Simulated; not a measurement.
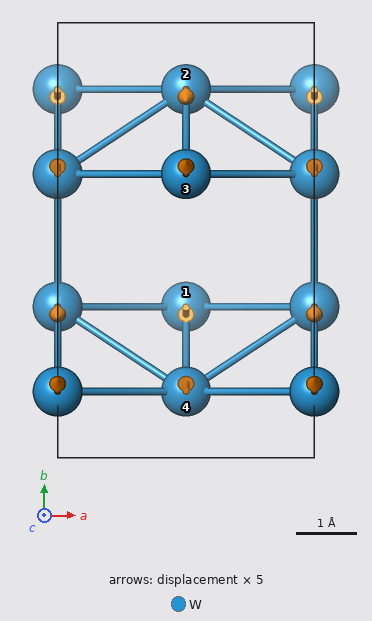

A relaxation of solid W (built on the alpha-gallium_64 type) (coarse preliminary run). The starting structure is drawn; orange arrows show the displacements (the part carried along by the change of the cell is left out), 5 times their true length.

The picture is a ball-and-stick view of the conventional cell (2 times the calculation's cell), seen along the c axis. Lengths and directions refer to the drawn axes.

Case: alpha-gallium type (Cmce, No. 64).

These are results of DFT PBEsol, scalar-relativistic, plane waves, PAW, not measurements. (plane-wave cutoff 420 eV; k-point mesh 6 × 6 × 4; occupations gaussian; smearing width 0.1 eV; no spin polarisation; cell and atoms relaxed; force threshold 0.04 eV/Å; at most 70 steps)

Describe the change and its energy.

The largest moves relative to the cell, 0.13 Å, are those of W1, W2, W3 and W4. W1 goes roughly along [0 −1 −3]. The volume changes by +11.5 %, with a 4.293 → 4.391 Å (+2.3 %), b 7.276 → 8.061 Å (+10.8 %), c 4.299 → 4.232 Å (−1.5 %). Some distances before and after: W1–W3 2.320 → 2.579 Å, W1–W2 2.604 → 2.769 Å, W1–W3 (another image) 2.660 → 2.686 Å, W1–W4 2.576 → 2.586 Å. The space group stays Cmce (No. 64). The energy falls by 373 meV per atom in 6 accepted moves (7 points after the start). The largest force component goes from 2.4 to 0.018 eV/Å. The pressure goes from 32.90 to −0.15 GPa. The SCF was repeated once at an unchanged geometry on a basis and grid sized afresh for the cell, which shifted the energy by 0.7 meV per atom at most. The run took roughly 80 core-seconds on a shared host.
